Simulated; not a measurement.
Consider VH$_{2}$.

Input

```
crystal:
  lattice:
    - [-1.7779726582, 1.7779726582, 3.9164874628]
    - [1.7779726582, -1.7779726582, 3.9164874628]
    - [1.7779726582, 1.7779726582, -3.9164874628]
  atoms:
    - { symbol: V, position: [0.0, 0.0, 0.0] }
    - { symbol: V, position: [0.75, 0.25, 0.5] }
    - { symbol: H, position: [0.2252967397, 0.2252967397, 0.0] }
    - { symbol: H, position: [0.9752967397, 0.4752967397, 0.5] }
    - { symbol: H, position: [0.5247032603, 0.0247032603, 0.5] }
    - { symbol: H, position: [0.7747032603, 0.7747032603, 0.0] }
basis:
  ecutwfc: 420
kpoints:
  mp_grid: { grid: [14, 14, 14] }
hamiltonian:
  xc: pbe
scf:
  occupations: { method: gaussian, width: 0.1 }
output:
  forces: true
  stress: true
  eigenvalues: true
  write_density: true
  write_potential: true
  elf: true
  volumetric_format: npy
relax:
  adjacent_minimum: "off"
  f_tol: 0.01
  max_steps: 80
  cell: { stress_tol: 0.05 }
```

Command:

```sh
dft run input.yaml --threads 1 --pin off --max-ram 2560MiB --backend cpu --events-out ev --progress --plain --runs-dir out
```

Below, planes, directions and counts refer to the conventional cell (a = 3.56 Å, b = 3.56 Å, c = 7.83 Å, α = 90.00°, β = 90.00°, γ = 90.00°).

The fields are those of the relaxed geometry.

Space group I4₁/amd; started from the anatase_141 prototype, which need not be the ambient phase; computed without spin polarisation.

The calculation used an electronic-structure code, DFT PBE, scalar-relativistic, plane waves, PAW.

Q: What can the converged valence pseudo-density and electron localisation function tell about the bonding?

A: V–H (1.76 Å): the density is about 0.63 e/Å³ at the midpoint; the ELF climbs to about 1 towards the hydrogen.

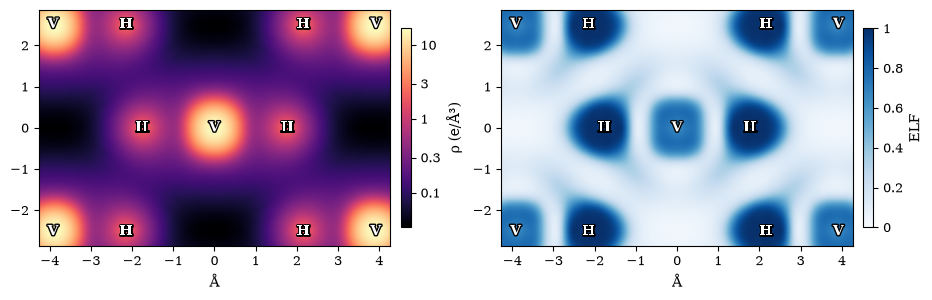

Computed valence pseudo-density and electron localisation function on the (110) plane of the conventional cell, in this order. 

Core electrons are frozen (PAW), and the valence fields are smoothed inside the atomic spheres.

Time and hardware: the PBE cell relaxation behind this (6 atoms in its input) took 57 s (wall time) on one thread of Arm Neoverse V1, with a peak memory of 0.5 GiB. The host was shared, so the time is rough. The program was a development build.
